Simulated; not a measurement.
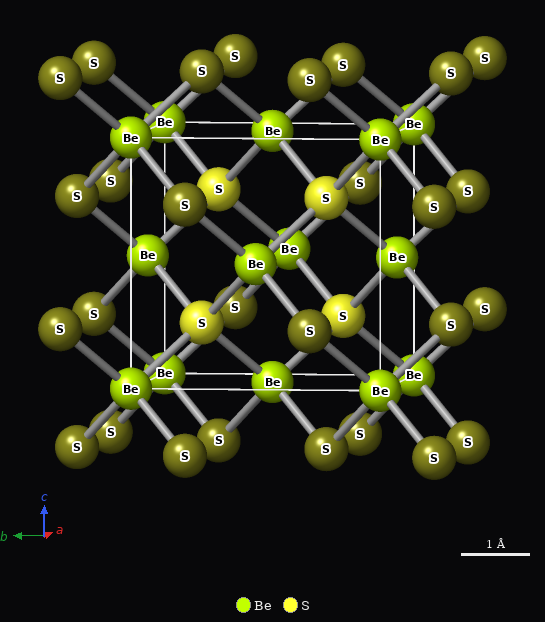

**Figure 1.** The structure (ball-and-stick view of the cell 4 times as large as that of the calculation, set on its symmetry axes, seen at an oblique angle; neighbours outside the cell are drawn fainter). Near neighbours in the crystal (not all of them lie inside the picture): Be has 4 S at 1.62 Å; S has 4 Be at 1.62 Å.

Band-structure calculation, with input and output: BeS

BeS (F-43m, 2 atoms in the cell), computed with DFT, r2SCAN, PAW with the program's default frozen-core files, scalar-relativistic, no spin polarisation.

Its volume is 0.45 times that of the source entry. It belongs to a series of runs on one base structure; here: volume scaled by 0.45, PAW files.

### Log
```
Engine: dft, aarch64-unknown-linux-gnu
Pseudopotentials: kind: paw
Pseudopotential: Be, paw, valence charge 2, recommended cutoff 500 eV (meta_gga), Be.paw
Pseudopotential: S, paw, valence charge 6, recommended cutoff 500 eV (meta_gga), S.paw
Functional definition: r2SCAN
  parameter k0 = 0.174
  parameter k1 = 0.065
  parameter a1 = 4.9479
  exchange = r2scan_x(k0 = k0, k1 = k1, a1 = a1)
  correlation = r2scan_c
Crystal: 2 atoms, lattice volume = 12.982 Å³
Basis set: ecut = 500 eV, 331 PW (Γ), exchange–correlation on 80×80×80 points (64 copies of the dense FFT grid, shifted against one another)
Bands: 8, of which v1, the nominal top of the filled ones, is band 4 counted from 1 (3 counted from 0)
Symmetry: 24 space group operations
Space group: F-43m (ITA 216), of the structure as read, at distance tolerance 2.4e-5 Å
k-points: 120 of 3375 (time reversal used)
Non-local potential: Be, projectors of the file, l = 0: 2, l = 1: 2, l = 2: 1
Non-local potential: S, projectors of the file, l = 0: 2, l = 1: 2, l = 2: 2
PAW form: soft (Blöchl's): semilocal exchange-correlation on the pseudo side does not see the compensation charge
PAW frozen core: Be, regenerated for the run's functional (the file was generated under x = pbe(κ = 0.804, μ = 0.2195149727645171), c = pbe(β = 0.06672455060314922))
PAW frozen core: S, regenerated for the run's functional (the file was generated under x = pbe(κ = 0.804, μ = 0.2195149727645171), c = pbe(β = 0.06672455060314922))
PAW one-centre angular grid: Be, 302 points (default); XC on 255 of its mesh's 2635 points in the sphere
PAW one-centre angular grid: S, 302 points (default); XC on 160 Gauss nodes
Initial density: superposition of atomic densities (neutral atoms: chi_scale 0, normalization atom), corrected by the library's trained network
Initial wavefunctions: pseudopotential atomic-orbital guess
Functional: x = r2scan, c = r2scan; τ floored in thin density (d = 2e-4 eV/Å³)
SCF iter   1: F=—  HF=-992.662796 eV  |F-HF|=—  |Δ(HF+E_count)|=         —  Δρ=1.75e-2  dr2=2.45e-2  dr2_τ=3.42e-1  ethr=1.77e-3  ⟨swp⟩=6.0  Hψ=9078  notcnv=0
preconditioner: auto → none  [insulator: Δε(μ)=0.247 eV  Ē_g=18.909 eV  σ=0.050 eV  W_gap=0.84  n_scr=0 (ndim 8)  ℏωp=29.1 eV  f_vac=0.000  D(μ)=0.01/eV (n_scr^D=0)  ε∞_Penn≈3.4]
SCF iter   2: F=—  HF=-992.812204 eV  |F-HF|=—  |Δ(HF+E_count)|=   1.49e-1  Δρ=9.50e-3  dr2=6.23e-3  dr2_τ=2.74e-4  ethr=3.06e-4  ⟨swp⟩=2.5  Hψ=2948  notcnv=0
SCF iter   3: F=—  HF=-992.817392 eV  |F-HF|=—  |Δ(HF+E_count)|=   5.19e-3  Δρ=1.09e-3  dr2=1.37e-4  dr2_τ=3.25e-5  ethr=7.78e-5  ⟨swp⟩=2.7  Hψ=1883  notcnv=0
SCF iter   4: F=—  HF=-992.817374 eV  |F-HF|=—  |Δ(HF+E_count)|=   1.85e-5  Δρ=1.93e-4  dr2=3.11e-6  dr2_τ=9.98e-7  ethr=1.71e-6  ⟨swp⟩=2.5  Hψ=1424  notcnv=0
SCF iter   5: F=—  HF=-992.817376 eV  |F-HF|=—  |Δ(HF+E_count)|=   2.17e-6  Δρ=2.66e-5  dr2=2.21e-8  dr2_τ=4.78e-9  ethr=3.89e-8  ⟨swp⟩=2.1  Hψ=1387  notcnv=0
SCF iter   6: F=-992.817376 eV  HF=-992.817376 eV  |F-HF|=5.21e-10  |Δ(HF+E_count)|=   5.61e-8  Δρ=3.23e-6  dr2=3.93e-10  dr2_τ=8.23e-11  ethr=2.76e-10  ⟨swp⟩=2.4  Hψ=3852  notcnv=0
SCF 1 converged in 6 iterations: F = -992.817376 eV  dr2 = 3.93e-10
  greatest PAW one-centre occupation: 0.949 electrons in one spin orbital (limit 2), on the S atom at site 1 (counted from 0), in its partial waves of l = 0
```

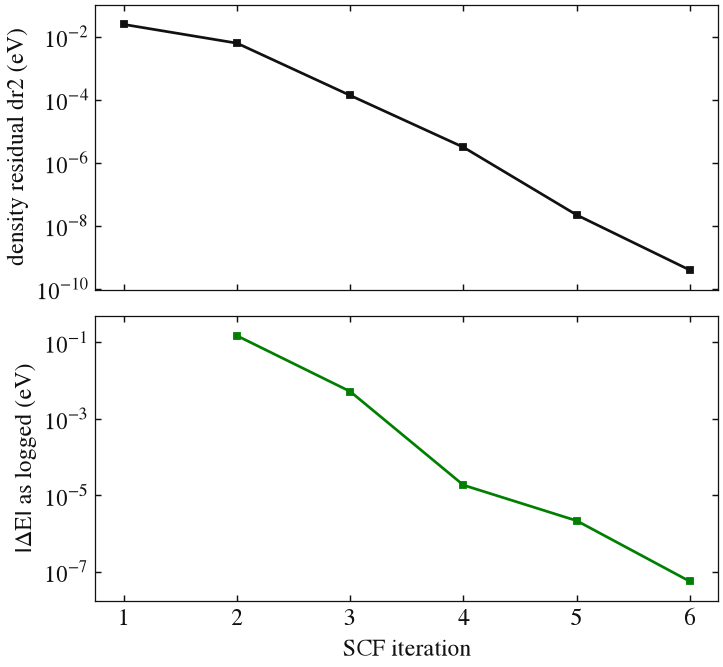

**Figure 2.** Convergence of the self-consistent field: density residual dr2 and size of the energy change against the SCF iteration. The residual falls at every step.

```
NSCF: frozen V_eff on 57 k-points
SCF converged after 6 iterations
Free energy (F): -992.817376 eV
Harris-Foulkes:  -992.817376 eV  (|F-HF|=5.21e-10)
Internal energy: -992.817344 eV  (E = F + TS)
E sigma→0 (E₀):  -992.817360 eV
Entropy (-TS):   -0.000032 eV (-0.016 meV/atom)
Fermi energy:    19.050733 eV
--- Per-component energies (eV) ---
  E_band       = 72.026737
  E_kinetic    = 167.648102
  E_local      = -26.718663  (includes V_loc(G=0)·N_el)
  E_nonlocal   = 39.618248
  E_hartree    = 14.363441
  E_xc         = -123.384385
  E_vxc        = -134.450343  (∫ρ·V_xc dr)
  E_paw        = -673.155168  (= ΣΔE_a)
  E_vpaw       = -8.880112  (= ΣTr[D̂ρ^β])
  E_aug_tail   = 0.000000  (compensation charges beyond the density's cutoff)
  E_vtau       = 6.082638  (kinetic-family band-sum trace: ∫τ·v_τ [+ j·A + Jᵃ·Aᵃ] dr)
  E_ewald      = -391.067126
  E_core_change = -0.121794  (= ΣΔE_core)
  E_smearing   = -0.000032  (= −TS)
  E_closure    = 0.000000  (closes the sum)
  Σ components = -992.817376   (vs F -992.817376, Δ=0.00e0)
--- Forces (eV/Å), atoms counted from 1 ---
  atom   1  Be     0.00000000    -0.00000000    -0.00000000
  atom   2  S      0.00000000     0.00000000     0.00000000
  max |Σ_I F_I| component: 9.25e-16 eV/Å
--- Stress (GPa, compression-positive) ---
      329.044515      -0.000000      -0.000000
        0.000000     329.044515       0.000000
       -0.000000       0.000000     329.044515
  P = ⅓ Tr σ = 329.0445 GPa (3290.445 kbar)
--- Band table (eV; the first three rows and the last of 120) ---
  k-point 0: bands = ["-3.9750", "18.8701", "18.8701", "18.8701", "23.0372", "23.0372", "23.0372", "32.8001"]
  k-point 1: bands = ["-3.8613", "17.7575", "18.5923", "18.5923", "23.4211", "23.4211", "23.8161", "32.3355"]
  k-point 2: bands = ["-3.5215", "15.5795", "17.9953", "17.9953", "24.2430", "24.2430", "25.0450", "31.5069"]
  k-point 119: bands = ["3.1213", "7.9146", "9.1313", "10.4510", "25.2327", "26.7064", "30.4651", "31.6389"]
--- Löwdin populations: 2 sites ---
  site symbol       q [e]
     0     Be      0.4873
     1      S      7.0062
  spilling = 0.063317 (of n_electrons = 8.000000)
```

### File populations.tsv
```
# site	symbol	l	j	q
# orbitals = lowdin
# n_electrons = 8.000000
# spilling = 0.063317
0	Be	0_2S	-	0.487298
1	S	0_3S	-	1.660249
1	S	1_3P	-	5.345920
```

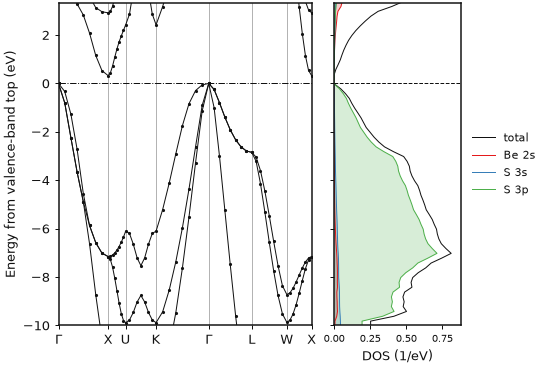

**Figure 3.** Band structure along Γ–X–U–K–Γ–L–W–X and density of states (projected on Löwdin-orthogonalised atomic shells), with energies from the valence-band top. There is a gap of 0.32 eV on this path, indirect, from Γ to X.

The run was set up as follows.

### The input
```yaml
crystal:
  lattice:
    - [0.0, 1.8653816663, 1.8653816663]
    - [1.8653816663, 0.0, 1.8653816663]
    - [1.8653816663, 1.8653816663, 0.0]
  atoms:
    - { symbol: Be, position: [0.0, 0.0, 0.0] }
    - { symbol: S, position: [0.25, 0.25, 0.25] }
kpoints:
  mp_grid: { grid: [15, 15, 15] }
  band_path:
    path:
      - [0.0, 0.0, 0.0]
      - [-0.5, -0.5, 0.0]
      - [-0.375, -0.375, 0.25]
      - [-0.375, 0.0, 0.375]
      - [0.0, 0.0, 0.0]
      - [0.0, 0.0, 0.5]
      - [-0.5, -0.25, 0.25]
      - [-0.5, -0.5, 0.0]
    npoints: 8
scf:
  occupations: { method: fermi_dirac, width: 0.05 }
hamiltonian:
  xc: r2scan
  pseudopotentials: { kind: paw }
output:
  forces: true
  stress: true
  eigenvalues: true
  populations: true
  dos: { projected: true, de: 0.2, e_range: [-14, 8] }
```

Command:
```bash
dft run input.yaml --threads 1 --pin off --max-ram 2048MiB --backend cpu --events-out ev --progress --plain --runs-dir out
```

### Key numbers

- outcome: converged
- space group (tolerance 0.01 Å): F-43m (216)
- electrons treated: 8
- free energy: −992.8174 eV
- Fermi energy: 19.051 eV
- pressure: 329.04 GPa
- electronic character: gap of 0.32 eV
- largest force (length of the vector): under 0.001 eV/Å
- hardware: 1 thread of Arm Neoverse V1, 24 GiB of memory available, shared host
- wall time: 4.8 s
- peak memory: 0.31 GiB

The cell is under a pressure of 329 GPa at this level, so it is not at its equilibrium volume.
